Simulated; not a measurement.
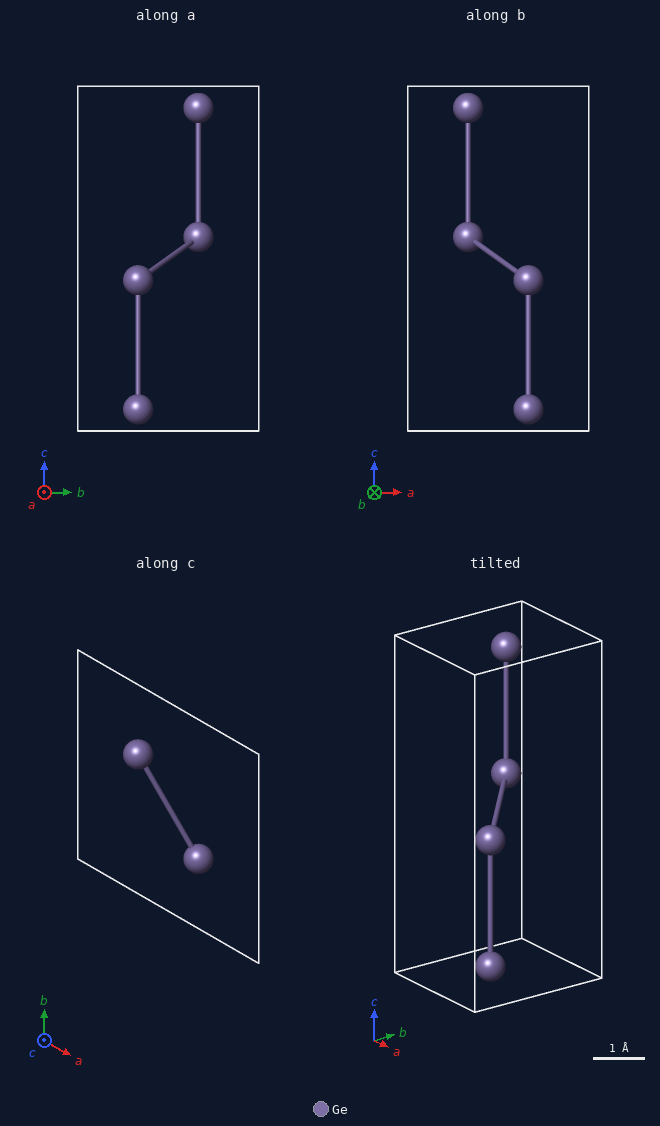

Shown here is a ball-and-stick view of the crystal, taken along the a axis, along the b axis, along the c axis and slightly off an axis. The parallelepiped is the conventional unit cell.

Lattice parameters: a = 4.1175 Å, b = 4.1175 Å, c = 6.7906 Å, α = 90.000°, β = 90.000°, γ = 120.000°.

**Write down what is shown as a CIF in P1 with every atom of the cell, with free fractional coordinates to two decimals.**

```cif
data_structure
_symmetry_space_group_name_H-M 'P 1'
_symmetry_Int_Tables_number 1
_cell_length_a 4.1175
_cell_length_b 4.1175
_cell_length_c 6.7906
_cell_angle_alpha 90.000
_cell_angle_beta 90.000
_cell_angle_gamma 120.000
_cell_volume 99.70
loop_
_atom_site_label
_atom_site_type_symbol
_atom_site_fract_x
_atom_site_fract_y
_atom_site_fract_z
_atom_site_occupancy
Ge1 Ge 0.3333 0.6667 0.56 1
Ge2 Ge 0.6667 0.3333 0.06 1
Ge3 Ge 0.3333 0.6667 0.94 1
Ge4 Ge 0.6667 0.3333 0.44 1
```

Source of the structure: a structure type filled with this element by a generator (whether the element takes this form wasn't checked). The cell was then strained or its atoms displaced on purpose. It was the input of a calculation with the program.

At this level of theory the cell isn't at rest (stretched, at -5 GPa), so its distances can differ from those at equilibrium, the more so the softer the solid.

Timing: a run of the r2SCAN single point behind this (4 atoms in its input) took 6.9 s of wall time on 4 threads of Arm Neoverse V2, with a peak memory of 0.68 GiB. Command: `dft run input.yaml --threads 4 --pin off --max-ram 4608MiB --backend cpu --events-out ev --progress --plain --runs-dir out`. The host was shared with other jobs. The program was a development build.
